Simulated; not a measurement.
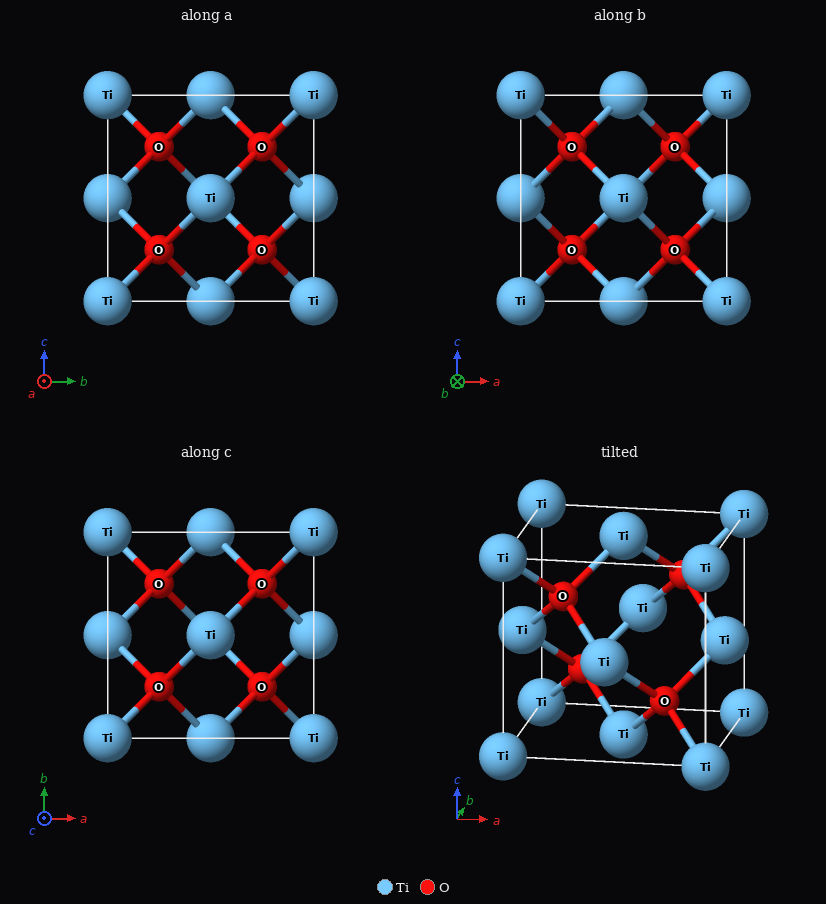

A ball-and-stick picture of a crystal structure, seen along the a axis, along the b axis, along the c axis and slightly off an axis. The edges of the conventional unit cell are marked.

Lattice parameters: a = 4.6103 Å, b = 4.6103 Å, c = 4.6103 Å, α = 90.000°, β = 90.000°, γ = 90.000°.

### Express the structure as a CIF in P1 with every atom of the cell.

```cif
data_structure
_symmetry_space_group_name_H-M 'P 1'
_symmetry_Int_Tables_number 1
_cell_length_a 4.6103
_cell_length_b 4.6103
_cell_length_c 4.6103
_cell_angle_alpha 90.000
_cell_angle_beta 90.000
_cell_angle_gamma 90.000
_cell_volume 97.99
loop_
_atom_site_label
_atom_site_type_symbol
_atom_site_fract_x
_atom_site_fract_y
_atom_site_fract_z
_atom_site_occupancy
Ti1 Ti 0.0000 0.0000 0.0000 1
O1 O 0.2500 0.2500 0.7500 1
Ti2 Ti 0.0000 0.5000 0.5000 1
O2 O 0.2500 0.7500 0.2500 1
Ti3 Ti 0.5000 0.0000 0.5000 1
O3 O 0.7500 0.2500 0.2500 1
Ti4 Ti 0.5000 0.5000 0.0000 1
O4 O 0.7500 0.7500 0.7500 1
```

The starting point was a structure type filled with these elements by a generator (whether the compound takes this form wasn't checked). Earlier steps of the study, as a rule a relaxation of our own, may have changed the cell and positions, so they can lie some per cent off the listed ones. The program was used for an electronic-structure calculation on it.

Run time: a run of the r2SCAN single point behind this (4 atoms in its input) took 69 s (wall time) on one thread of Intel Xeon 6975P-C (Granite Rapids), with a peak memory of 0.84 GiB. Command: `dft run input.yaml --threads 1 --pin off --max-ram 2560MiB --backend cpu --events-out ev --progress --plain --runs-dir out`. The host was shared, so the time is rough. The program was a development build.
